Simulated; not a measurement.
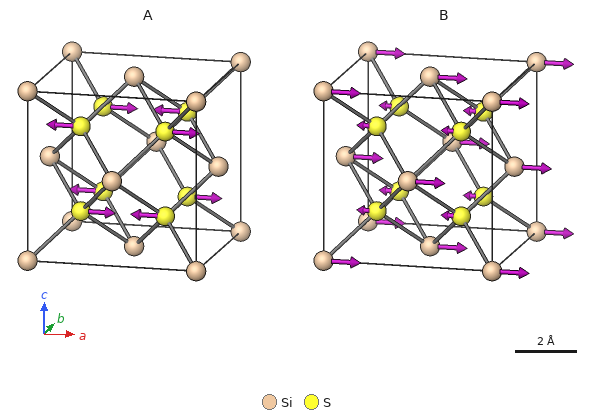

Modes of solid SiS2 (a generated structure) at a fixed volume, space group Fm-3m (No. 225), at the zone centre (one member of each degenerate set). Displacements are drawn as purple arrows; their common scale and sign are arbitrary. Style: ball-and-stick. Shown: the conventional cell (4 times the calculation's cell), slightly off an axis. Lengths and directions refer to the drawn axes.

These are results of an electronic-structure code, DFT PBE+D3(BJ), scalar-relativistic, plane waves, PAW, not measurements.

The frequencies depend somewhat on the k-mesh and the smearing.

### Give the symmetry species and the selection rules of each.

A is T₂g, Raman-active by symmetry (232 cm⁻¹). B is T₁u, infrared-active by symmetry (117 cm⁻¹). The crystal has a centre of inversion, so no mode is both. In a metal the free carriers screen the infrared response.

Cost: the PBE+D3(BJ) phonon run behind this took 30 s on one thread of Intel Xeon Platinum 8259CL (Skylake/Cascade Lake), with a peak memory of 0.74 GiB. The host was shared, so the time is rough. The program was a development build.
